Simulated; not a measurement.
# Transmission past a defect: Ir wire along [100], 5 atoms a period, Au in place of one Ir

What does the defect do to the conductance?

Main program and level: unnamed code; DFT PBE, plane waves, PAW; relaxation of a wire's period, in the first sound run; inputs show where later runs differ.

### 1. Starting point

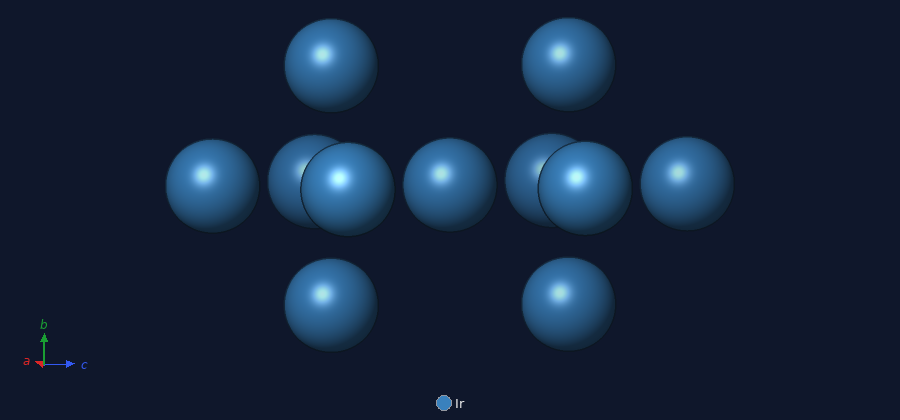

The cell as given, from the side, with the c axis across the page (iridium blue). 1×1×2 cells are drawn. Some periodic images of atoms are drawn too.

The cell holds 5 atoms: 5 Ir. Cell: a = 10.670 Å, b = 10.670 Å, c = 3.870 Å, α = 90.0°, β = 90.0°, γ = 90.0°. Vacuum lies along a and b. The structure's axis is c.

### 2. The relaxed wire

Band widths follow the bond lengths, so the wire is relaxed first. The atoms and the third cell vector are free; the box across stays fixed as vacuum. Moments are seeded so that a magnetic state can form if it lies lower. A Fermi-Dirac smearing is set since the result may be a metal. The pressure printed is a third of the stress's trace over the whole box, vacuum included; only the stress along the axis is relaxed.

File input.yaml:

```yaml
crystal:
  lattice:
    - [10.67, 0.0, 0.0]
    - [0.0, 10.67, 0.0]
    - [0.0, 0.0, 3.87]
  atoms:
    - { symbol: Ir, position: [0.5, 0.5, 0.0], spin: 0.8 }
    - { symbol: Ir, position: [0.318650422, 0.5, 0.5], spin: 0.8 }
    - { symbol: Ir, position: [0.5, 0.318650422, 0.5], spin: 0.8 }
    - { symbol: Ir, position: [0.5, 0.681349578, 0.5], spin: 0.8 }
    - { symbol: Ir, position: [0.681349578, 0.5, 0.5], spin: 0.8 }
magnetization:
  spin_polarized: true
kpoints:
  mp_grid: { grid: [1, 1, 21] }
scf:
  occupations: { method: fermi_dirac, width: 0.05 }
hamiltonian:
  xc: pbe
relax:
  cell: { fix: [a, b, alpha, beta, gamma] }
  max_steps: 60
```

The run is started by

```
> dft run input.yaml --threads 4 --pin off --max-ram 16384MiB --backend cpu --events-out ev --progress --plain --runs-dir out
```

Numbers of over 12 decimals in the logs are rounded to 6 here.

The program printed:

```text
Engine: dft, aarch64-unknown-linux-gnu
Pseudopotentials: kind: paw
Pseudopotential: Ir, paw, valence charge 17, recommended cutoff 420 eV (normal), Ir.paw
Functional definition: PBE
  parameter kappa = 0.804
  parameter beta = 0.066725
  exchange = pbe_x(kappa = kappa, mu = beta*pi^2/3)
  correlation = pbe_c(beta = beta)
Crystal: 5 atoms, lattice volume = 440.595 Å³
Basis set: ecut = 420 eV, 8569 PW (Γ), exchange–correlation on 144×144×54 points (8 copies of the dense FFT grid, shifted against one another)
Bands: 54, of which v1, the nominal top of the filled ones, is band 43 counted from 1 (42 counted from 0)
Symmetry: 16 space group operations
Space group: P4/mmm (ITA 123), of the structure as read, at distance tolerance 7.6e-5 Å
Magnetic group: BNS 123.339 (UNI 999), of the structure as read, at distance tolerance 7.6e-5 Å
k-points: 11 of 21
Non-local potential: Ir, projectors of the file, l = 0: 3, l = 1: 2, l = 2: 2, l = 3: 1
PAW form: soft (Blöchl's): semilocal exchange-correlation on the pseudo side does not see the compensation charge
PAW one-centre angular grid: Ir, 590 points (default); XC on 64 Gauss nodes
Initial density: superposition of atomic densities (neutral atoms: chi_scale 0, normalization atom)
Starting moments: Σ|m| = 4 μB on 5 of 5 sites
Initial wavefunctions: pseudopotential atomic-orbital guess
Functional: x = pbe(κ = 0.804, μ = 0.219515), c = pbe(β = 0.066725)
SCF iter   1: F=—  HF=-59660.832757 eV  |F-HF|=—  |Δ(HF+E_count)|=         —  Δρ=1.69e-2 (↑1.44e-2 ↓1.69e-2)  dr2=9.11e0  dr2_m=1.87e-1  M=4.040 μB ∫|m|=4.054 μB  β_m=0.30  ethr=3.10e-3  ⟨swp⟩=8.2  Hψ=4814  notcnv=0  defer=7
Mixer restart at iter 1: flushing history
preconditioner: auto → LDOS  [metal: Δε(μ)=0.007 eV  Ē_g=4.382 eV  σ=0.050 eV  W_gap=0.03  n_scr=62 (ndim 8)  ℏωp=11.9 eV  f_vac=0.633  D(μ)=18.85/eV (n_scr^D=158)]
spin=Collinear: LDOS preconditioning applied to the charge; magnetization (m = ρ↑ − ρ↓) channel mixes plain (no charge-response kernel on spin).
SCF iter   2: F=—  HF=-59660.652358 eV  |F-HF|=—  |Δ(HF+E_count)|=   1.80e-1  Δρ=1.03e-2 (↑9.52e-3 ↓1.03e-2)  dr2=2.03e0  dr2_m=1.42e-1  M=4.305 μB ∫|m|=4.333 μB  β_m=0.42  ethr=3.10e-3  ⟨swp⟩=2.2  Hψ=2111  notcnv=0  defer=33
SCF iter   3: F=—  HF=-59661.624588 eV  |F-HF|=—  |Δ(HF+E_count)|=   9.72e-1  Δρ=5.68e-3 (↑5.68e-3 ↓4.72e-3)  dr2=1.11e-1  dr2_m=7.26e-2  M=4.734 μB ∫|m|=4.803 μB  β_m=0.62  ethr=2.39e-3  ⟨swp⟩=2.2  Hψ=1846  notcnv=0  defer=33
SCF iter   4: F=—  HF=-59662.058399 eV  |F-HF|=—  |Δ(HF+E_count)|=         —  Δρ=5.25e-3 (↑4.51e-3 ↓5.25e-3)  dr2=3.25e-2  dr2_m=8.33e-2  M=5.464 μB ∫|m|=5.610 μB  β_m=0.62  ethr=1.31e-4  ⟨swp⟩=3.0  Hψ=2192  notcnv=0  defer=29
SCF iter   5: F=—  HF=-59662.071877 eV  |F-HF|=—  |Δ(HF+E_count)|=   1.35e-2  Δρ=2.25e-3 (↑1.85e-3 ↓2.25e-3)  dr2=5.33e-3  dr2_m=1.40e-2  M=5.516 μB ∫|m|=5.702 μB  β_m=0.81  ethr=3.82e-5  ⟨swp⟩=2.0  Hψ=1981  notcnv=0  defer=29
SCF iter   6: F=—  HF=-59662.081103 eV  |F-HF|=—  |Δ(HF+E_count)|=   9.23e-3  Δρ=4.30e-4 (↑3.09e-4 ↓4.30e-4)  dr2=2.09e-4  dr2_m=4.65e-4  M=5.570 μB ∫|m|=5.790 μB  β_m=0.87  ethr=6.28e-6  ⟨swp⟩=2.2  Hψ=2058  notcnv=0  defer=29
SCF iter   7: F=—  HF=-59662.081727 eV  |F-HF|=—  |Δ(HF+E_count)|=   6.25e-4  Δρ=9.07e-5 (↑9.07e-5 ↓8.24e-5)  dr2=2.26e-5  dr2_m=2.48e-5  M=5.585 μB ∫|m|=5.811 μB  β_m=0.93  ethr=2.46e-7  ⟨swp⟩=2.6  Hψ=2460  notcnv=0  defer=29
SCF iter   8: F=—  HF=-59662.081775 eV  |F-HF|=—  |Δ(HF+E_count)|=   4.73e-5  Δρ=3.57e-5 (↑1.94e-5 ↓3.57e-5)  dr2=4.77e-6  dr2_m=1.75e-6  M=5.588 μB ∫|m|=5.816 μB  β_m=0.96  ethr=2.66e-8  ⟨swp⟩=2.3  Hψ=2063  notcnv=0  defer=29
SCF iter   9: F=—  HF=-59662.081779 eV  |F-HF|=—  |Δ(HF+E_count)|=   4.81e-6  Δρ=9.17e-6 (↑8.90e-6 ↓9.17e-6)  dr2=8.34e-7  dr2_m=1.41e-7  M=5.588 μB ∫|m|=5.817 μB  β_m=0.89  ethr=5.61e-9  ⟨swp⟩=2.0  Hψ=2068  notcnv=0  defer=29
SCF iter  10: F=—  HF=-59662.081779 eV  |F-HF|=—  |Δ(HF+E_count)|=   9.62e-8  Δρ=3.88e-6 (↑3.33e-6 ↓3.88e-6)  dr2=5.43e-8  dr2_m=4.06e-8  M=5.588 μB ∫|m|=5.817 μB  β_m=0.94  ethr=9.81e-10  ⟨swp⟩=2.0  Hψ=2044  notcnv=0  defer=29
SCF iter  11: F=-59662.081779 eV  HF=-59662.081779 eV  |F-HF|=2.62e-8  |Δ(HF+E_count)|=   4.57e-8  Δρ=1.54e-6 (↑5.79e-7 ↓1.54e-6)  dr2=3.07e-8  dr2_m=1.96e-9  M=5.588 μB ∫|m|=5.817 μB  ethr=6.39e-11  ⟨swp⟩=2.8  Hψ=4359  notcnv=0
SCF 1 converged in 11 iterations: F = -59662.081779 eV  dr2 = 3.07e-8
  greatest PAW one-centre occupation: 1.002 electrons in one spin orbital (limit 2), on the Ir atom at site 4 (counted from 0), in its partial waves of l = 1
relax step   1: F+E_penalty+E_count = -59662.08177930 eV  Δ(F+E_penalty+E_count) = +0.000e0 eV  max|allowed force component| = 3.782e0 eV/Å  Δτ_max = 0.0000 Å  P = -5.225 GPa  Ω = 440.595 Å³  fix = [a, b, alpha, beta, gamma]  reactions: a -5.297, b -5.297 GPa  (11 SCF iters, dr2 threshold 1.00e-7 eV, accepted)
Crystal: 5 atoms, lattice volume = 434.801 Å³
Basis set: ecut = 420 eV, 8465 PW (Γ), exchange–correlation on 144×144×54 points (8 copies of the dense FFT grid, shifted against one another)
Initial density: handed on by an earlier stage of this run
Starting moments: Σ|m| = 4 μB on 5 of 5 sites; this step starts from the density that it was given
Initial wavefunctions: those handed on with the density
iter 1 solved again at ethr=1.03e-3 eV; its pass at ethr=3.10e-3 eV (dr2=8.76e-1 eV) is discarded
SCF iter   1: F=—  HF=-59663.769207 eV  |F-HF|=—  |Δ(HF+E_count)|=         —  Δρ=1.15e-2 (↑1.15e-2 ↓9.81e-3)  dr2=8.92e-1  dr2_m=2.99e-1  M=4.468 μB ∫|m|=4.713 μB  β_m=0.30  ethr=1.03e-3  ⟨swp⟩=1.3  Hψ=5755  notcnv=0
preconditioner: auto → LDOS  [metal: Δε(μ)=0.009 eV  Ē_g=5.137 eV  σ=0.050 eV  W_gap=0.05  n_scr=62 (ndim 8)  ℏωp=11.9 eV  f_vac=0.678  D(μ)=9.53/eV (n_scr^D=54)]
spin=Collinear: LDOS preconditioning applied to the charge; magnetization (m = ρ↑ − ρ↓) channel mixes plain (no charge-response kernel on spin).
SCF iter   2: F=—  HF=-59663.712688 eV  |F-HF|=—  |Δ(HF+E_count)|=   5.65e-2  Δρ=7.53e-3 (↑7.53e-3 ↓6.44e-3)  dr2=1.97e-1  dr2_m=1.41e-1  M=4.554 μB ∫|m|=4.789 μB  β_m=0.44  ethr=1.03e-3  ⟨swp⟩=2.2  Hψ=1946  notcnv=0
SCF iter   3: F=—  HF=-59663.775195 eV  |F-HF|=—  |Δ(HF+E_count)|=   6.25e-2  Δρ=2.98e-3 (↑2.98e-3 ↓2.69e-3)  dr2=2.92e-2  dr2_m=2.32e-2  M=4.575 μB ∫|m|=4.816 μB  β_m=0.57  ethr=2.32e-4  ⟨swp⟩=2.9  Hψ=2065  notcnv=0  defer=23
SCF iter   4: F=—  HF=-59663.803816 eV  |F-HF|=—  |Δ(HF+E_count)|=   2.86e-2  Δρ=4.76e-4 (↑4.57e-4 ↓4.76e-4)  dr2=2.18e-3  dr2_m=4.46e-4  M=4.561 μB ∫|m|=4.813 μB  β_m=0.69  ethr=3.43e-5  ⟨swp⟩=2.6  Hψ=2186  notcnv=0  defer=34
[...]
relax step   5: F+E_penalty+E_count = -59663.82566194 eV  Δ(F+E_penalty+E_count) = -1.396e-2 eV  max|allowed force component| = 2.560e-2 eV/Å  Δτ_max = 0.0152 Å  P = -0.039 GPa  Ω = 425.810 Å³  energy of the carried Pulay correction = +1.071e-3 eV  fix = [a, b, alpha, beta, gamma]  reactions: a +0.051, b +0.051 GPa  (11 SCF iters, accepted)
[...]
relax step   6: F+E_penalty+E_count = -59663.82228887 eV  Δ(F+E_penalty+E_count) = +3.373e-3 eV  max|allowed force component| = 1.443e-1 eV/Å  Δτ_max = 0.0259 Å  P = -0.057 GPa  Ω = 415.066 Å³  energy of the carried Pulay correction = +1.872e-3 eV  fix = [a, b, alpha, beta, gamma]  (8 SCF iters, dr2 threshold 1.21e-7 eV, rejected (line search))
[...]
relax step   7: F+E_penalty+E_count = -59663.82997114 eV  Δ(F+E_penalty+E_count) = -4.309e-3 eV  max|allowed force component| = 1.393e-2 eV/Å  Δτ_max = 0.0116 Å  P = +0.005 GPa  Ω = 420.438 Å³  energy of the carried Pulay correction = +1.469e-3 eV  fix = [a, b, alpha, beta, gamma]  reactions: a -0.002, b -0.002 GPa  (11 SCF iters, accepted)
[...]
relax step   8: F+E_penalty+E_count = -59663.83000087 eV  Δ(F+E_penalty+E_count) = -2.974e-5 eV  max|allowed force component| = 2.367e-3 eV/Å  Δτ_max = 0.0018 Å  P = +0.013 GPa  Ω = 421.116 Å³  energy of the carried Pulay correction = +1.418e-3 eV  fix = [a, b, alpha, beta, gamma]  reactions: a +0.020, b +0.020 GPa  (7 SCF iters, dr2 threshold 1.21e-8 eV, accepted)
Basis set: ecut = 420 eV, 8209 PW (Γ), exchange–correlation on 144×144×50 points (8 copies of the dense FFT grid, shifted against one another)
Initial wavefunctions: pseudopotential atomic-orbital guess (no wavefunctions were taken with the density)
iter 1 solved again at ethr=4.54e-6 eV; its pass at ethr=3.10e-3 eV (dr2=3.86e-3 eV) is discarded
SCF iter   1: F=—  HF=-59663.827954 eV  |F-HF|=—  |Δ(HF+E_count)|=         —  Δρ=4.35e-5 (↑4.35e-5 ↓4.06e-5)  dr2=8.23e-6  dr2_m=2.93e-7  M=5.245 μB ∫|m|=5.425 μB  β_m=0.65  ethr=4.54e-6  ⟨swp⟩=3.0  Hψ=7834  notcnv=0
eigensolver tolerance schedule: the retry pair's looser diagonalisation over-reported the residual by 468.51 of it (diagonalisation noise at 2.20 of the residual, at the tolerance the schedule requests for it); recorded, not acted on — ethr = c·dr2/N_el stays at c = 1.0e-1
preconditioner: auto → LDOS  [metal: Δε(μ)=0.012 eV  Ē_g=5.030 eV  σ=0.050 eV  W_gap=0.06  n_scr=20 (ndim 8)  ℏωp=12.1 eV  f_vac=0.664  D(μ)=6.40/eV (n_scr^D=20)]
spin=Collinear: LDOS preconditioning applied to the charge; magnetization (m = ρ↑ − ρ↓) channel mixes plain (no charge-response kernel on spin).
SCF iter   2: F=—  HF=-59663.827894 eV  |F-HF|=—  |Δ(HF+E_count)|=   6.04e-5  Δρ=1.41e-5 (↑1.41e-5 ↓1.28e-5)  dr2=4.96e-7  dr2_m=3.64e-8  M=5.245 μB ∫|m|=5.425 μB  β_m=0.58  ethr=9.68e-9  ⟨swp⟩=2.1  Hψ=2130  notcnv=0
SCF iter   3: F=—  HF=-59663.827895 eV  |F-HF|=—  |Δ(HF+E_count)|=   1.15e-6  Δρ=3.63e-6 (↑3.63e-6 ↓3.32e-6)  dr2=7.50e-8  dr2_m=6.00e-9  M=5.245 μB ∫|m|=5.426 μB  β_m=0.63  ethr=5.83e-10  ⟨swp⟩=2.0  Hψ=2154  notcnv=0
SCF iter   4: F=—  HF=-59663.827895 eV  |F-HF|=—  |Δ(HF+E_count)|=   1.09e-7  Δρ=1.33e-6 (↑1.33e-6 ↓1.11e-6)  dr2=1.60e-8  dr2_m=1.87e-9  M=5.245 μB ∫|m|=5.426 μB  β_m=0.61  ethr=8.82e-11  ⟨swp⟩=2.0  Hψ=1702  notcnv=0
SCF iter   5: F=—  HF=-59663.827895 eV  |F-HF|=—  |Δ(HF+E_count)|=   2.56e-8  Δρ=4.30e-7 (↑3.94e-7 ↓4.30e-7)  dr2=1.09e-9  dr2_m=3.36e-10  M=5.245 μB ∫|m|=5.426 μB  β_m=0.73  ethr=1.89e-11  ⟨swp⟩=2.1  Hψ=1781  notcnv=0
SCF iter   6: F=—  HF=-59663.827895 eV  |F-HF|=—  |Δ(HF+E_count)|=   3.42e-9  Δρ=9.34e-8 (↑9.34e-8 ↓9.12e-8)  dr2=2.97e-11  dr2_m=2.53e-11  M=5.245 μB ∫|m|=5.426 μB  β_m=0.82  ethr=1.29e-12  ⟨swp⟩=3.8  Hψ=2597  notcnv=0
SCF iter   7: F=-59663.827895 eV  HF=-59663.827895 eV  |F-HF|=2.18e-11  |Δ(HF+E_count)|=  2.91e-11  Δρ=4.52e-8 (↑3.83e-8 ↓4.52e-8)  dr2=1.66e-11  dr2_m=3.67e-12  M=5.245 μB ∫|m|=5.426 μB  ethr=1.00e-12  ⟨swp⟩=3.4  Hψ=4000  notcnv=0
SCF 9 converged in 7 iterations: F = -59663.827895 eV  dr2 = 1.66e-11
relax step   9: F+E_penalty+E_count = -59663.82789485 eV  Δ(F+E_penalty+E_count) = +2.106e-3 eV  max|allowed force component| = 2.567e-3 eV/Å  Δτ_max = 0.0000 Å  P = +0.020 GPa  Ω = 421.116 Å³  fix = [a, b, alpha, beta, gamma]  reactions: a +0.026, b +0.026 GPa  stress off target by 7.02e-3 GPa on what of the cell is left free  SCF on the basis re-selected at this cell (its energy is not comparable with the rows above)  (7 SCF iters)
basis re-selected at this cell: Δ(F+E_penalty+E_count) = +2.106e-3 eV, ΔP = +0.007 GPa vs the last step (what re-selecting the basis moved, of the pressure what is left beyond the Pulay correction that the steps carried, after the strain that the cell walked since its last selection, with what the two solves' SCF thresholds leave and, on support functions, any second-order correction that the steps lacked; it is no measure of the basis error at this ecutwfc). The dense FFT grid was sized anew with the basis: this SCF ran on 72×72×25 points, the steps before it on 72×72×27, so part of this shift can come from that change (see relax.cell in the input reference). [rest of the remark cut]
SCF converged after 7 iterations
Magnetization: 5.2451 μB (45.1225 up, 39.8775 down)
Absolute magnetization: 5.4270 μB (∫|ρ↑−ρ↓|, with the PAW one-centre terms)
Spin contamination: 0.0248 ħ² per cell (⟨S²⟩ above its minimum at these occupations)
Per-site moments (μB) at R_I (Å): [(0.115921, 1.057805), (0.906647, 1.036280), (0.906647, 1.036280), (0.906647, 1.036280), (0.906647, 1.036280)]
Free energy (F): -59663.827895 eV
Harris-Foulkes:  -59663.827895 eV  (|F-HF|=2.18e-11)
Internal energy: -59663.773103 eV  (E = F + TS)
E sigma→0 (E₀):  -59663.800499 eV
Entropy (-TS):   -0.054792 eV (-10.958 meV/atom)
Fermi energy:    0.681732 eV
--- Per-component energies (eV) ---
  E_band       = -2461.420658
  E_kinetic    = 3108.720325
  E_local      = -36314.953348  (includes V_loc(G=0)·N_el)
  E_nonlocal   = 377.372725
  E_hartree    = 16507.518462
  E_xc         = -1326.356832
  E_vxc        = -1481.374116  (∫ρ·V_xc dr)
  E_paw        = -46121.661546  (= ΣΔE_a)
  E_vpaw       = -1166.223501  (= ΣTr[D̂ρ^β])
  E_aug_tail   = 0.000335  (compensation charges beyond the density's cutoff)
  E_ewald      = 4105.586777
  E_smearing   = -0.054792  (= −TS)
  E_closure    = -0.000000  (closes the sum)
  Σ components = -59663.827895   (vs F -59663.827895, Δ=0.00e0)
--- Forces (eV/Å), atoms counted from 1 ---
  atom   1  Ir     0.00000000     0.00000000     0.00000000
  atom   2  Ir    -0.00256701     0.00000000     0.00000000
  atom   3  Ir     0.00000000    -0.00256701     0.00000000
  atom   4  Ir     0.00000000     0.00256701     0.00000000
  atom   5  Ir     0.00256701     0.00000000     0.00000000
  max |Σ_I F_I| component: 0.00e0 eV/Å
--- Stress (GPa, compression-positive) ---
        0.025847       0.000000       0.000000
        0.000000       0.025847       0.000000
        0.000000       0.000000       0.007016
  P = ⅓ Tr σ = 0.0196 GPa (0.196 kbar)
--- Relaxed structure (8 steps of the walk, 6 accepted, 1 SCFs on fresh bases) ---
  F+E_penalty+E_count = -59663.82789485 eV   max|allowed force component| = 2.567e-3 eV/Å   (the final SCF, on the basis selected at the relaxed cell)
  cell:  # Å, volume = 421.1158 Å³
    - [10.67, 0.0, 0.0]
    - [0.0, 10.67, 0.0]
    - [0.0, 0.0, 3.698901]
  atoms:
    - { symbol: Ir, position: [0.5, 0.5, 0.0] }
    - { symbol: Ir, position: [0.333516, 0.5, 0.5] }
    - { symbol: Ir, position: [0.5, 0.333516, 0.5] }
    - { symbol: Ir, position: [0.5, 0.666484, 0.5] }
    - { symbol: Ir, position: [0.666484, 0.5, 0.5] }
```

Wall time 82 s (4 threads of Arm Neoverse V1, shared host); peak memory 1 GiB; 5.3 min of CPU time.

The steps of the relaxation:

```tsv
step	energy less that of the first step (eV)	largest force component (eV/Å)	pressure (GPa)	volume (Å³)
1	0.0000	3.7823	-5.22	440.60
2	-1.7239	0.1013	0.04	434.80
3	-1.7299	0.0229	-0.07	432.29
4	-1.7127	0.4866	-0.43	410.96
5	-1.7439	0.0256	-0.04	425.81
6	-1.7405	0.1443	-0.06	415.07
7	-1.7482	0.0139	0.01	420.44
8	-1.7482	0.0024	0.01	421.12
9*	-1.7461	0.0026	0.02	421.12
```

Relaxation steps marked * repeat the geometry before them on a plane-wave basis chosen anew for their cell, so energy and pressure can jump there. Relaxation steps 4, 6 were tried and not accepted.

Forces are held to the 16 operations that the run works with; a distortion that breaks them can't arise in this run.

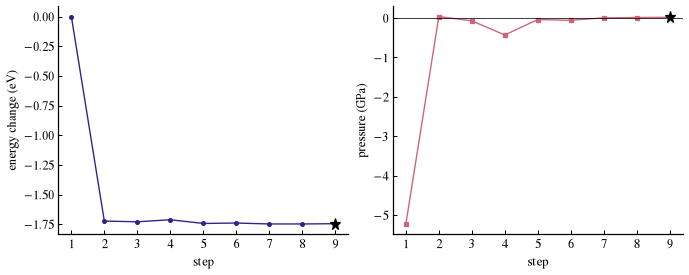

Energy and pressure along the relaxation. Stars mark steps on a basis chosen anew.

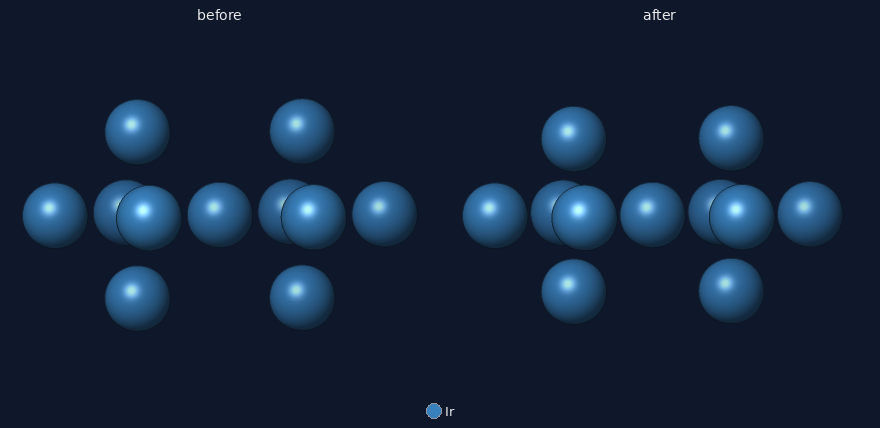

The structure before and after the relaxation, drawn at the same scale.

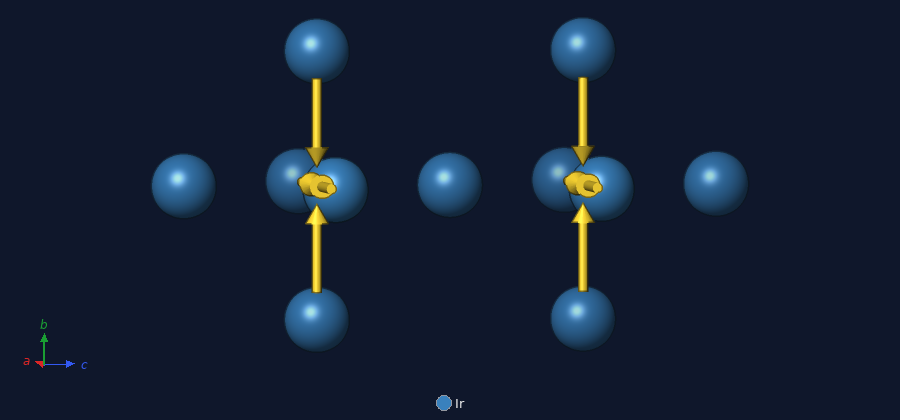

Displacements in the relaxation, exaggerated, measured against the changing cell; the longest in the cell stands for 0.16 Å. 1×1×2 cells are drawn. Some periodic images of atoms are drawn too.

```tsv
cell as run	before	after	change
c (Å)	3.870	3.699	-4.4 %
```

The atoms that moved most (Å, along periodic axes as changes of fractional coordinates times the final cell, across vacuum about the mean position):

```tsv
atom	dx	dy	dz	length
Ir4	0.000	-0.159	0.000	0.159
Ir5	-0.159	0.000	0.000	0.159
Ir3	0.000	0.159	0.000	0.159
Ir2	0.159	0.000	0.000	0.159
```

Final coordinates:

```cif
data_structure
_symmetry_space_group_name_H-M 'P 1'
_symmetry_Int_Tables_number 1
_cell_length_a 10.6700
_cell_length_b 10.6700
_cell_length_c 3.6989
_cell_angle_alpha 90.000
_cell_angle_beta 90.000
_cell_angle_gamma 90.000
_cell_volume 421.12
loop_
_atom_site_label
_atom_site_type_symbol
_atom_site_fract_x
_atom_site_fract_y
_atom_site_fract_z
_atom_site_occupancy
Ir1 Ir 0.50000 0.50000 0.00000 1
Ir2 Ir 0.33352 0.50000 0.50000 1
Ir3 Ir 0.50000 0.33352 0.50000 1
Ir4 Ir 0.50000 0.66648 0.50000 1
Ir5 Ir 0.66648 0.50000 0.50000 1
```

Numbers from this step:

```yaml
energy_at_zero_smearing: -59663.8005 eV
total_moment: 5.245 μB
absolute_moment: 5.427 μB
cell_length_along_the_wire: 3.699 Å
```

Site moment by atom:

```tsv
atom	site moment (μB)
Ir1	0.116
Ir2	0.907
Ir3	0.907
Ir4	0.907
Ir5	0.907
```

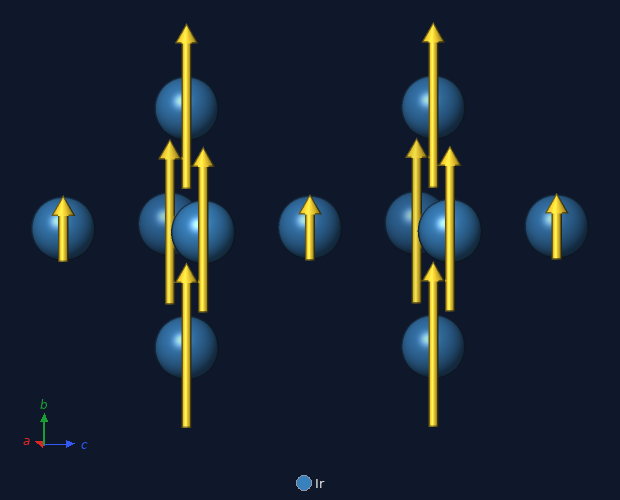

Site moment as arrows, the longest 0.907 μB. Up and down stand for the sign. Arrows give size and sign along the axis of quantisation, drawn up and down the page. Each arrow also spans its atom, so small moments look longer than they are. 1×1×2 cells are drawn. Some periodic images of atoms are drawn too.

The cell's length comes to 3.699 Å with an absolute moment of 5.43 μB a cell.

(Continued in part 2 of 4.)

[Logs are printed without paths, hosts, clocks, repeated set-up lines and the standing remarks that a program may print on its own settings, such as how far it seeks lower states.]

[Hosts, paths, dates, database ids (printed as entryN), source tags and the programs' standing remarks are cut or masked in the printed files.]
